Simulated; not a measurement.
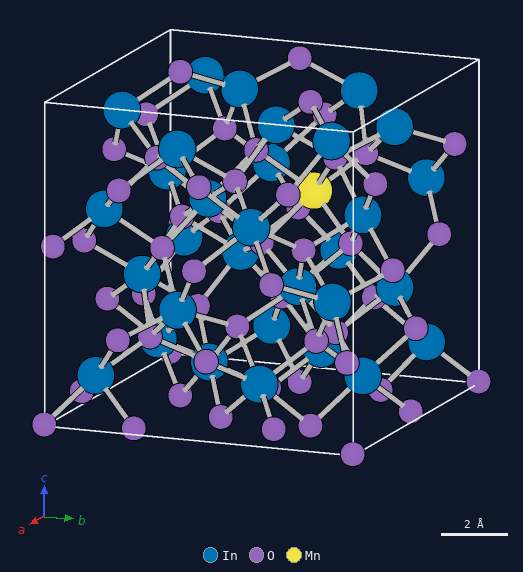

Starting structure of a defect cell of composition In$_{31}$O$_{48}$Mn. Style: ball-and-stick. Shown: the cell of the calculation (origin shifted), slightly off an axis.

All numbers below come from an electronic-structure code, DFT, PBEsol, PAW, plane waves.

(plane-wave cutoff 420 eV; k-point mesh 1 × 1 × 1; mesh shifted by (0.25, 0.25, 0.25); collinear spin; atoms relaxed in a fixed cell; force threshold 0.03 eV/Å; at most 80 steps)

```
In O Mn
1.0
    10.16144    0.00000    0.00000
     0.00000   10.16144    0.00000
     0.00000    0.00000   10.16144
In O Mn
31 48 1
Direct
  0.25008 0.24861 0.25076
  0.46854 0.99975 0.25171
  0.03607 0.99984 0.74860
  0.24911 0.46665 0.00101
  0.74974 0.03290 0.00003
  0.99860 0.24843 0.46209
  0.99872 0.75138 0.03548
  0.03365 0.50242 0.25130
  0.24957 0.03365 0.50209
  0.50084 0.25052 0.03382
  0.74642 0.53616 0.00631
  0.25332 0.96634 0.99613
  0.50169 0.24800 0.53590
  0.53606 0.99826 0.74840
  0.96563 0.99828 0.24646
  0.75165 0.24699 0.25395
  0.74803 0.46662 0.50044
  0.25068 0.53342 0.50064
  0.00162 0.74955 0.53320
  0.00276 0.25102 0.96508
  0.25061 0.75076 0.25161
  0.50192 0.75051 0.46495
  0.24700 0.24808 0.74821
  0.46946 0.50005 0.74940
  0.75033 0.74873 0.75110
  0.24967 0.75151 0.74391
  0.74808 0.74826 0.24779
  0.74959 0.25080 0.74829
  0.96787 0.50184 0.75197
  0.74658 0.96619 0.49983
  0.50096 0.75119 0.96842
  0.38783 0.15348 0.37955
  0.61279 0.34666 0.38135
  0.11152 0.15340 0.61565
  0.38222 0.38906 0.15566
  0.38238 0.60951 0.34373
  0.61753 0.10812 0.15497
  0.15682 0.38271 0.39207
  0.34419 0.37823 0.60722
  0.15168 0.61550 0.10977
  0.10709 0.34683 0.11805
  0.11848 0.10770 0.34782
  0.34619 0.11805 0.11156
  0.61024 0.65249 0.11984
  0.38799 0.84854 0.11676
  0.84461 0.88395 0.11102
  0.65741 0.38345 0.10814
  0.88288 0.11285 0.84430
  0.65403 0.11766 0.61120
  0.84360 0.11884 0.38803
  0.37865 0.11297 0.65566
  0.88835 0.34427 0.61817
  0.88989 0.15481 0.12340
  0.88314 0.38828 0.34897
  0.88108 0.60975 0.15564
  0.10995 0.84370 0.88065
  0.12056 0.61051 0.65721
  0.11760 0.39029 0.84473
  0.10931 0.65202 0.38244
  0.61697 0.88808 0.34243
  0.11550 0.89286 0.15425
  0.34882 0.88238 0.38952
  0.15685 0.88156 0.61271
  0.34170 0.61767 0.88972
  0.39196 0.34133 0.87853
  0.60956 0.15685 0.88157
  0.15294 0.11836 0.89377
  0.89395 0.65595 0.88248
  0.88088 0.89085 0.65485
  0.65377 0.88119 0.88861
  0.60649 0.84499 0.61842
  0.38605 0.65780 0.61760
  0.88816 0.84531 0.38361
  0.61816 0.60827 0.84294
  0.61710 0.39044 0.65195
  0.38479 0.88943 0.84434
  0.84764 0.61847 0.60755
  0.65360 0.61910 0.39209
  0.84678 0.38081 0.89172
  0.53298 0.50170 0.25191
```

Q: What does the optimiser find from here?

A: O47 moves most: 0.25 Å along [−2 2 3]. Largest moves by element: O 0.25 Å, Mn 0.09 Å, In 0.07 Å. The cell doesn't change. Near-neighbour distances that change, for instance: O35–Mn80 2.148 → 1.917 Å, O47–Mn80 2.275 → 2.058 Å, O36–Mn80 2.101 → 1.916 Å, O78–Mn80 2.226 → 2.071 Å. Bond angles that change, for instance: In27–O78–Mn80 97.7° → 105.0°, In11–O47–Mn80 99.7° → 106.8°, O36–In22–O78 78.7° → 71.7°. The energy falls by 1.311 eV per cell of the calculation in 5 geometry steps. The largest force component goes from 1.4 to 0.0086 eV/Å. The run took 10 s on 1 × NVIDIA GB200 with 8 threads of Arm Neoverse-V2, peak memory 2.1 GiB.

The end point in the same view:

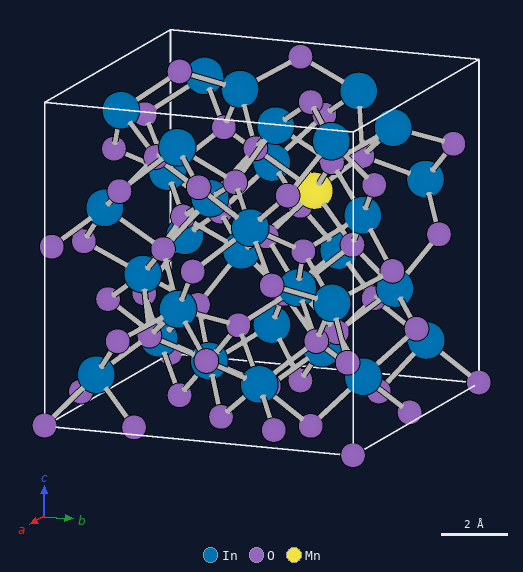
